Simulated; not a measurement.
ThS: several calculations on one system

**1. Relaxation**

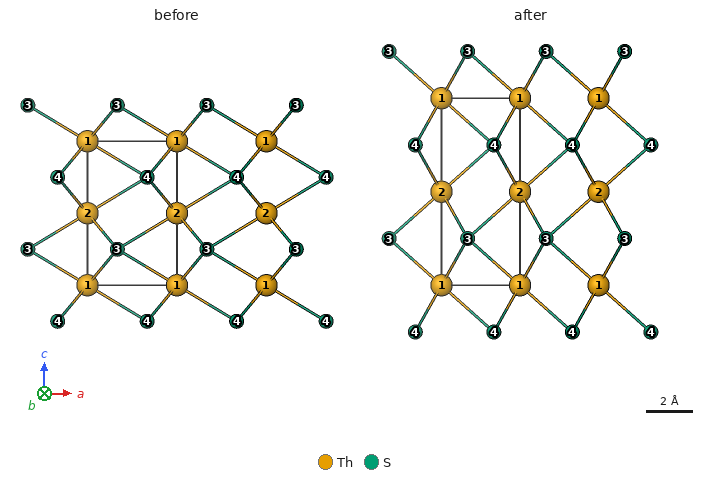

The structure of a crystal of ThS (built on the NiAs type) (coarse preliminary run) before (left) and after (right) a relaxation, at one scale.

Style: ball-and-stick. Shown: the cell of the calculation, repeated 2 × 1 × 1 with one cell outlined, along the b axis.

Computed with DFT LDA, scalar-relativistic, plane waves, PAW. Set-up: plane-wave cutoff 420 eV; k-point mesh 6 × 6 × 4; occupations gaussian; smearing width 0.05 eV; no spin polarisation; cell relaxed at fixed volume; force threshold 0.04 eV/Å; at most 40 steps.

> What changed between the two?

The atoms keep their places relative to the cell (all moves are under 0.005 Å). The drawn cell changes at constant volume: a = b 4.524 → 3.970 Å (−12.3 %), c 6.306 → 8.190 Å (+29.9 %). Near-neighbour distances that change, for instance: Th1–Th2 3.153 → 4.095 Å, Th1–S3 3.051 → 3.073 Å. Among the angles between lasting bonds that change: Th1–S3–Th2 62.2° → 83.6°, Th1–S3–Th1 95.7° → 80.5°, S3–Th1–S3 95.7° → 80.5°. The space group stays P6_3/mmc (No. 194). After 8 accepted moves (10 points after the start) the energy has fallen by 207 meV per atom. All forces vanish by symmetry, so only the cell relaxes. Pressure: −11.22 GPa at the start and −16.20 GPa at the end. At 2 points the geometry stayed and the basis and grid were re-selected for the new cell (energy shift of 21.7 meV per atom at most each time).

**2. Relaxation**

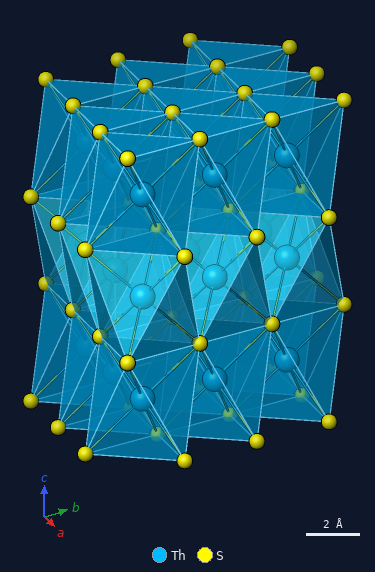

Starting structure of crystalline ThS (built on the NiAs type) (coarse preliminary run). The picture is a polyhedral view of the cell of the calculation, repeated 2 × 2 × 1 with one cell outlined, seen slightly off an axis.

Case: volume 26.550 Å^3/atom.

Computed with DFT LDA, scalar-relativistic, plane waves, PAW.

Input
```yaml
crystal:
  lattice:
    - [3.9026229486, 0.0, 0.0]
    - [-1.9513114743, 3.3797706149, 0.0]
    - [0.0, 0.0, 8.0515053395]
  atoms:
    - { symbol: Th, position: [0.0, 0.0, 0.0] }
    - { symbol: Th, position: [0.0, 0.0, 0.5] }
    - { symbol: S, position: [0.3333333333, 0.6666666667, 0.25] }
    - { symbol: S, position: [0.6666666667, 0.3333333333, 0.75] }
basis:
  ecutwfc: 420
  ecutrho_ratio: 4
kpoints:
  mp_grid: { grid: [6, 6, 4] }
hamiltonian:
  xc: lda
scf:
  occupations: { method: gaussian, width: 0.05 }
output:
  forces: true
  stress: true
  eigenvalues: true
relax:
  f_tol: 0.04
  max_steps: 40
  cell: { stress_tol: 0.4, fix: [volume] }
```

Run as
```bash
dft run input.yaml --threads 4 --pin off --max-ram 4096MiB --backend cpu --events-out ev --progress --plain --runs-dir out
```

**What does the optimiser find from here?**

The atoms keep their places relative to the cell (all moves are under 0.005 Å). The drawn cell changes at constant volume: a = b 3.903 → 3.871 Å (−0.8 %), c 8.052 → 8.184 Å (+1.6 %). Near-neighbour distances that change, for instance: Th1–S3 3.021 → 3.030 Å. The space group stays P6_3/mmc (No. 194). Over 1 accepted move (2 points after the start) the energy falls by 0.8 meV per atom. All forces vanish by symmetry, so only the cell relaxes. The pressure goes from −13.71 to −13.89 GPa. At 1 point the geometry stayed and the basis and grid were re-selected for the new cell (energy shift of less than 0.05 meV per atom at most each time). The run took 5.6 s on 4 threads of Arm Neoverse N1 (shared host), peak memory 0.43 GiB.

Step by step:

```csv
step,"E − E(0), meV/atom","pressure, GPa",note
0,0.00,-13.71,
1,-0.76,-13.89,
2,-0.76,-13.89,"same geometry, new basis"
```

Final geometry:

```
Th S
1.0
     3.87090    0.00000    0.00000
    -1.93545    3.35229    0.00000
     0.00000    0.00000    8.18403
Th S
2 2
Direct
  0.00000 0.00000 0.00000
  0.00000 0.00000 0.50000
  0.33333 0.66667 0.25000
  0.66667 0.33333 0.75000
```

The end point in the same view:

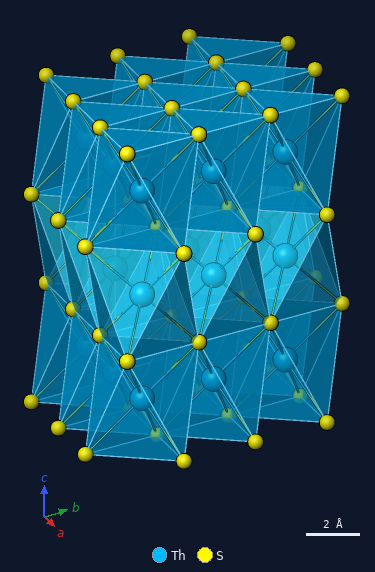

**3. A change**

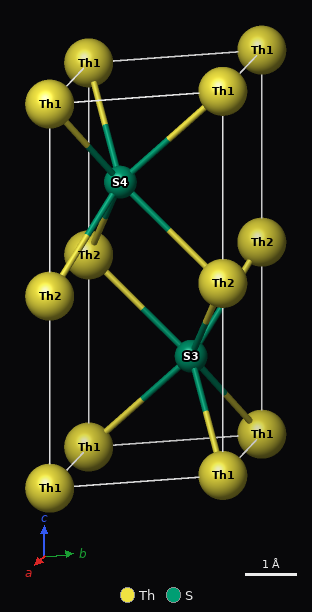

This is a crystal of ThS (built on the NiAs type). A ball-and-stick model of the cell of the calculation, seen slightly off an axis.

These are results of an electronic-structure code, DFT LDA, scalar-relativistic, plane waves, PAW, not measurements. Settings: plane-wave cutoff 420 eV; k-point mesh 10 × 10 × 4; occupations gaussian; smearing width 0.05 eV; no spin polarisation.

The variant: The cell is strained by +0.6 % along [2 0 −1], +0.1 % along [1 2 0], −0.4 % along [2 0 1] (volume +0.2 %), the atoms keeping their fractional coordinates. No relaxation follows.

> What does the calculation give for the changed structure?

The energy changes by less than 1 meV per atom. Pressure: 0.2 GPa before, 0.0 GPa after. The principal stresses (compression positive) are 1.1 GPa along [2 0 1], −1.0 GPa along [2 0 −1], none along the third axis. The forces stay under 0.01 eV/Å. Near-neighbour distances before and after: S–Th 2.877 → 2.866 to 2.891 Å. The space group (tolerance 0.01 Å) goes from P6_3/mmc (No. 194) to C2/c (No. 15).
